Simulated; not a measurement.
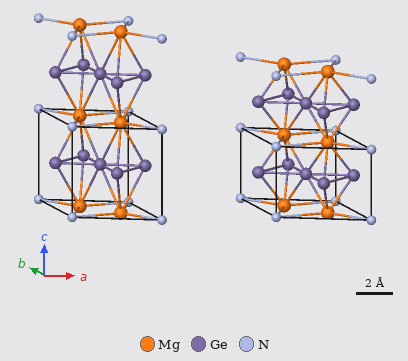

Two geometries of crystalline Mg2Ge3N (a generated structure, set up in P6/mmm) (coarse preliminary run), drawn at one scale. One is the start of a relaxation, the other its converged end. The picture is a ball-and-stick view of the cell of the calculation, repeated 1 × 1 × 2 with one cell outlined, seen slightly off an axis.

Theory: DFT PBE, scalar-relativistic, plane waves, PAW. (plane-wave cutoff 420 eV; k-point mesh 6 × 6 × 4; occupations gaussian; smearing width 0.1 eV; no spin polarisation; cell and atoms relaxed; force threshold 0.04 eV/Å; at most 70 steps)

**Which of the two is the end point?**

The left one is the relaxed one. The energy falls by 1.484 eV per cell of the calculation in 7 accepted moves (9 points after the start). All forces vanish by symmetry, so only the cell relaxes. Pressure: 12.11 GPa at the start and −0.22 GPa at the end. The SCF was repeated twice at an unchanged geometry on a basis and grid sized afresh for the cell, which shifted the energy by 89.3 meV per cell of the calculation at most. No atom moves by more than 0.005 Å relative to the cell. Cell: a = b 5.405 → 5.098 Å (−5.7 %), c 4.059 → 5.208 Å (+28.3 %). Volume +14.1 %. Among the contacts that change: Ge–Mg 2.560 → 2.991 Å, Mg–N 3.121 → 2.943 Å, Ge–Ge 2.703 → 2.549 Å. Bond angles that change, for instance: Ge–Mg–Ge 104.9° → 121.1°, Ge–Mg–Ge 144.5° → 151.5°. The space group stays P6/mmm (No. 191).

Limits of the set-up: the k-point mesh may be coarse for a cell with partly filled bands.

The PBE cell relaxation behind this (6 atoms in its input) took 2.2 min of wall time on one thread of Intel Xeon at 2.5 GHz (Skylake/Cascade Lake), with a peak memory of 0.44 GiB. The command was `dft run input.yaml --threads 1 --pin off --max-ram 2560MiB --backend cpu --events-out ev --progress --plain --runs-dir out`. The host was shared with other jobs. The program was a development build.
